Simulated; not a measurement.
```yaml
crystal:
  lattice:
    - [4.33646, 0.00000, 0.00000]
    - [-2.16823, 3.75549, 0.00000]
    - [0.00000, 0.00000, 4.11887]
  atoms:
    - { symbol: Fe, position: [0.33333, 0.66667, 0.50000] }
    - { symbol: Fe, position: [0.66667, 0.33333, 0.50000] }
    - { symbol: Co, position: [0.00000, 0.67003, 0.00000] }
    - { symbol: Co, position: [0.67003, 0.00000, 0.00000] }
    - { symbol: Co, position: [0.32997, 0.32997, 0.00000] }
    - { symbol: Co, position: [0.00000, 0.00000, 0.50000] }
```

Space group P-62m; a structure generated by program, which may or may not match a known phase; spin-polarised.

Method: DFT PBE, scalar-relativistic, plane waves, PAW.

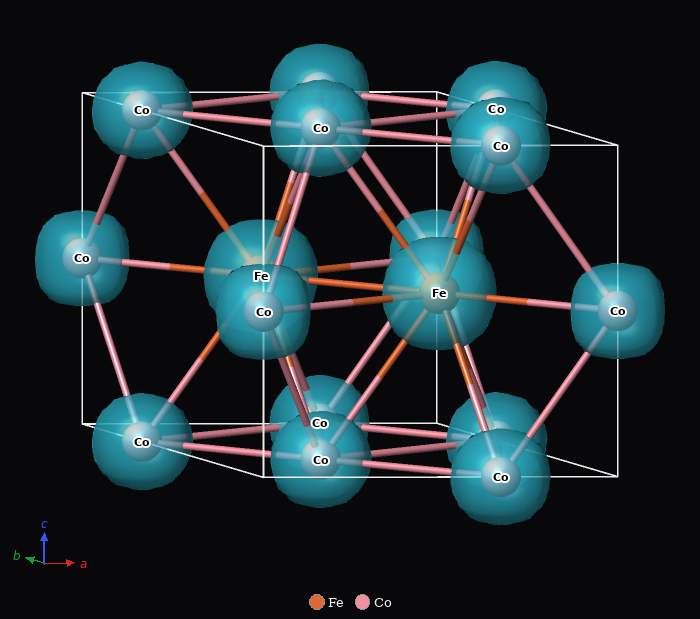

FeCo$_{2}$. Isosurfaces of the spin density at +0.4 (yellow) and −0.4 e/Å³ (cyan), seen at an oblique angle. Sticks mark near contacts.

The density is the valence pseudo-density of a PAW calculation; it isn't the true density close to the nuclei.

### Which atoms carry the moments, and with what signs?

The largest spin moments sit on Fe: −2.5 μB (×2); Co: −1.7 μB (×4) in one cell of 6 atoms: parallel moments (a ferromagnetic arrangement) in this solution. The cell of the calculation (6 atoms) carries 11.3 μB of net spin moment. Only one sign reaches the isovalue.

Run time: the PBE cell relaxation behind this (6 atoms in its input) took 8.3 min (wall time) on 4 threads of AMD EPYC (Zen 3), with a peak memory of 1.1 GiB. Launch command: `dft run input.yaml --threads 4 --pin off --max-ram 8192MiB --backend cpu --events-out ev --progress --plain --runs-dir out`. The host was shared, so the time is rough. The program was a development build.
